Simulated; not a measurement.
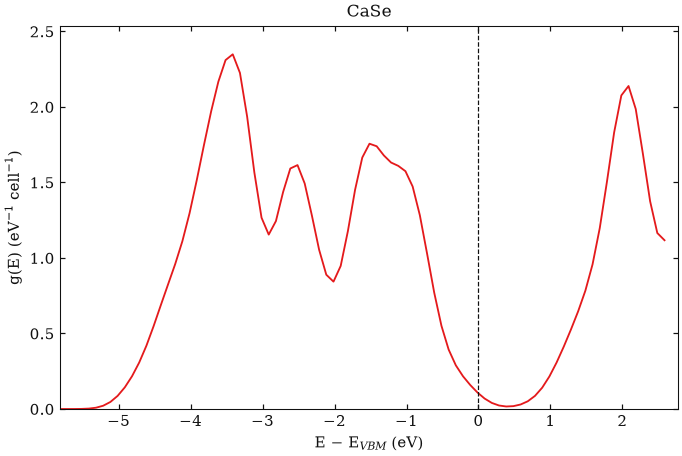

Density of states. Energies are counted from the top of the valence band. The DOS curve is built from the levels of the k mesh with Gaussians 0.55 eV wide, which also blur the band edges; ripples of that width can come from the mesh.

System: CsCl-type CaSe, space group Pm-3m, 2 atoms in the cell, relaxed with r2SCAN.

```cif
data_structure
_symmetry_space_group_name_H-M 'P 1'
_symmetry_Int_Tables_number 1
_cell_length_a 3.6348
_cell_length_b 3.6348
_cell_length_c 3.6348
_cell_angle_alpha 90.000
_cell_angle_beta 90.000
_cell_angle_gamma 90.000
_cell_volume 48.02
loop_
_atom_site_label
_atom_site_type_symbol
_atom_site_fract_x
_atom_site_fract_y
_atom_site_fract_z
_atom_site_occupancy
Ca1 Ca 0.00000 0.00000 0.00000 1
Se1 Se 0.50000 0.50000 0.50000 1
```

Method: PBE, built-in PAW set, no spin polarisation, no spin-orbit coupling, 8×8×8 k mesh, 420 eV cutoff, Fermi-Dirac smearing of 0.02 eV.

Question: Is there a gap at the Fermi level, and how wide?

Answer: There is a gap; over the k points computed it is 0.77 eV (direct to within 0.02 eV).

Question: Where is the tallest peak of the filled states in the window?

Answer: Within the window shown, the tallest peak of the filled states lies 3.4 eV under the valence-band top, at about 2.3 states per eV and cell.

Spin-orbit coupling is left out, which matters for Se. LDA, GGA and most meta-GGA functionals understate gaps. The usual form of CaSe is rocksalt.

The PBE band structure behind this (2 atoms in its input) took 1.5 s (wall time) on 2 threads of Arm Neoverse V2. Command: `dft run input.yaml --threads 2 --pin off --max-ram 2211MiB --backend cpu --events-out ev --progress --plain --runs-dir out`. The host was shared, and the program was a development build.
